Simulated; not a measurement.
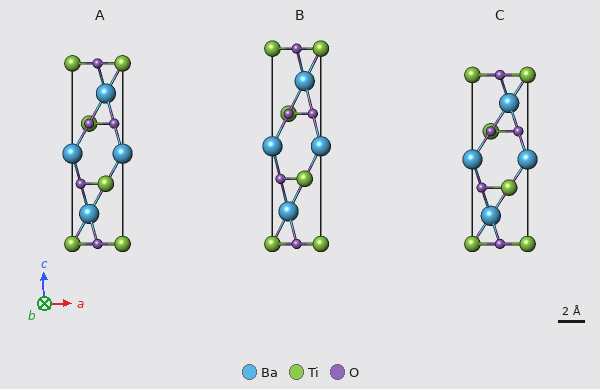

3 geometries from one relaxation of crystalline BaTiO3 (a generated structure, set up in R-3m) (coarse preliminary run), in shuffled order. Style: ball-and-stick. Shown: the conventional cell (3 times the calculation's cell), along the b axis. Lengths and directions refer to the drawn axes.

All numbers below come from DFT PBE, scalar-relativistic, plane waves, PAW. (plane-wave cutoff 420 eV; k-point mesh 6 × 6 × 6; occupations gaussian; smearing width 0.1 eV; collinear spin; cell and atoms relaxed; force threshold 0.04 eV/Å; at most 70 steps)

**Order the frames from highest to lowest energy.**

C, A, B. They are steps 0, 2, 10, at +1.288 eV per cell of the calculation, +0.291 eV per cell of the calculation relative to the last. No atom moves by more than 0.005 Å relative to the cell. The drawn cell changes as follows: a = b 4.901 → 4.307 Å (−12.1 %), c 13.017 → 15.046 Å (+15.6 %); the volume changes by −10.7 %. Near-neighbour distances that change, for instance: O–Ti 2.450 → 2.153 Å, Ba–O 2.590 → 2.799 Å, Ba–Ti 3.565 → 3.531 Å. Bond angles that change, for instance: O–Ba–O 123.5° → 134.8°. The space group stays R-3m (No. 166). Over 7 accepted moves (10 points after the start) the energy falls by 1.288 eV per cell of the calculation. All forces vanish by symmetry, so only the cell relaxes. The pressure goes from −4.27 to 0.01 GPa. At 3 points the geometry stayed and the basis and grid were re-selected for the new cell (energy shift of 53.2 meV per cell of the calculation at most each time). The program noted that the starting moments weren't kept. The run may lie on a higher electronic state than the lowest, so the end point isn't shown to be the ground-state structure.

The PBE cell relaxation behind this (5 atoms in its input) needed 4.8 min (wall time) on one thread of Intel Xeon Platinum 8375C (Ice Lake), with a peak memory of 0.69 GiB. Command: `dft run input.yaml --threads 1 --pin off --max-ram 2560MiB --backend cpu --events-out ev --progress --plain --runs-dir out`. The host was shared, so the time is rough. The program was a development build.
